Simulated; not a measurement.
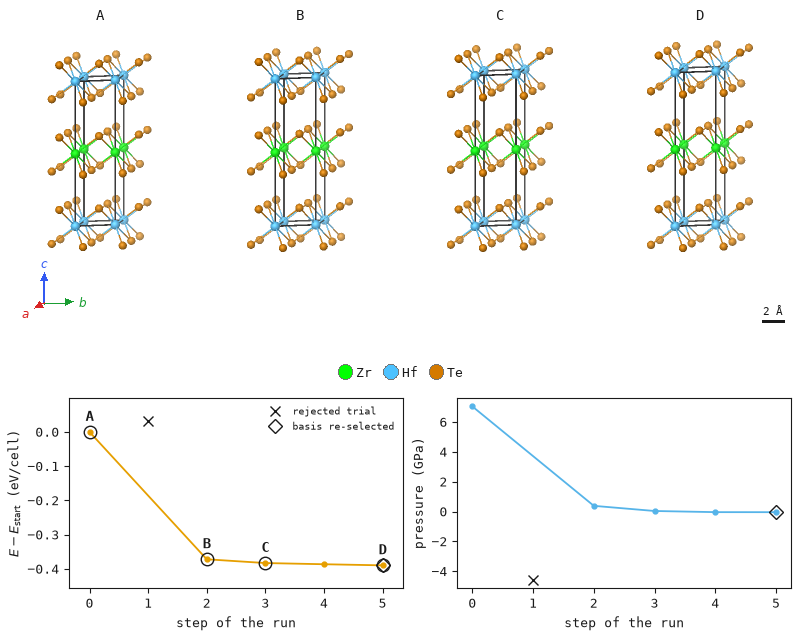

Frames of a relaxation of a crystal of HfZrTe₄ (a generated structure, set up in P-3m1) (coarse preliminary run), marked on the history of the run. Style: ball-and-stick. Shown: the cell of the calculation, slightly off an axis.

Computed with DFT PBE, scalar-relativistic, plane waves, PAW. (plane-wave cutoff 420 eV; k-point mesh 6 × 6 × 2; occupations gaussian; smearing width 0.1 eV; no spin polarisation; cell and atoms relaxed; force threshold 0.04 eV/Å; at most 70 steps)

What happens along the run?

Answer. The largest moves relative to the cell, 0.028 Å, are those of Te atoms. Zr and Hf stay in place. Cell: a = b 3.872 → 3.965 Å (+2.4 %), c 13.468 → 14.300 Å (+6.2 %). Volume +11.4 %. Among the contacts that change: Te–Zr 2.811 → 2.916 Å, Hf–Te 2.811 → 2.901 Å. The space group stays P-3m1 (No. 164). The energy falls by 0.390 eV per cell of the calculation in 3 accepted moves (5 points after the start). The largest force component goes from 1.3 to 0.032 eV/Å. Pressure: 7.05 GPa at the start and −0.04 GPa at the end. The line search rejected the trial step at point 1 of the run, counted from 0. The SCF was repeated once at an unchanged geometry on a basis and grid sized afresh for the cell, which shifted the energy by 3.2 meV per cell of the calculation at most. Energy changes below include the shifts from bases selected anew. From step 0 to 2: Te atoms move most (0.06 Å), volume +6.8 %, energy −0.372 eV per cell of the calculation. From step 2 to 3: Te atoms move most (0.04 Å), volume +3.0 %, energy −11.0 meV per cell of the calculation. From step 3 to 5: Te atoms move most (0.02 Å), volume +1.3 %, energy −6.7 meV per cell of the calculation.

Time and hardware: the PBE cell relaxation behind this (6 atoms in its input) took 57 s (wall time) on one thread of Intel Xeon Platinum 8375C (Ice Lake), with a peak memory of 0.6 GiB. Command: `dft run input.yaml --threads 1 --pin off --max-ram 2560MiB --backend cpu --events-out ev --progress --plain --runs-dir out`. The host was shared, so the time is rough. The program was a development build.
